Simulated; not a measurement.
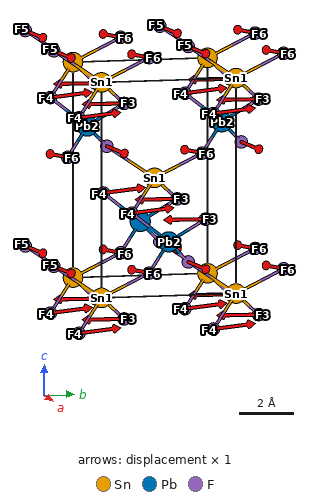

A relaxation of crystalline SnPbF4 (built on the InPS4-82 type type). The starting structure is drawn; red arrows show the displacements (the part carried along by the change of the cell is left out), at their true length.

A ball-and-stick model of the conventional cell (2 times the calculation's cell), seen slightly off an axis. Lengths and directions refer to the drawn axes.

All numbers below come from DFT, PBEsol, plane waves, PAW. (plane-wave cutoff 420 eV; k-point mesh 6 × 6 × 6; occupations fermi dirac; smearing width 0.03 eV; no spin polarisation; cell and atoms relaxed; force threshold 0.01 eV/Å; at most 120 steps)

**Atoms of which element are displaced furthest, and by how much?**

Fluorine: up to 1.78 Å, against 0.00 Å for lead.

**What happened in the run?**

Over 36 accepted moves (43 points after the start) the energy falls by 8.411 eV per cell of the calculation. The largest force component goes from 6.9 to 0.00022 eV/Å. Pressure: 44.62 GPa at the start and 0.00 GPa at the end. The SCF was repeated 7 times at an unchanged geometry on a basis and grid sized afresh for the cell, which shifted the energy by 0.216 eV per cell of the calculation at most. The largest moves relative to the cell, 1.78 Å, are those of F3, F4, F5 and F6. F3 goes along [1 −3 0]. Pb and Sn stay in place. The volume changes by +172.1 %, with a = b 5.110 → 7.381 Å (+44.4 %), c 8.101 → 10.568 Å (+30.4 %). Among the contacts that change: Pb2–F3 1.824 → 2.315 Å, Sn1–F3 2.229 → 2.223 Å. Among the angles between lasting bonds that change: Sn1–F5–Pb2 106.7° → 179.9°, F3–Sn1–F4 123.2° → 108.7°, F3–Pb2–F4 116.2° → 108.9°. The space group (tolerance 0.01 Å) goes from I-4 (No. 82) to I-4m2 (No. 119).

Timing: the PBEsol relaxation behind this (6 atoms in its input) needed 6.5 min (wall time) on 2 threads of Arm Neoverse V1, with a peak memory of 0.65 GiB. The command was `dft run input.yaml --threads 2 --pin off --max-ram 2211MiB --backend cpu --events-out ev --progress --plain --runs-dir out`. The host was shared, and the program was a development build.
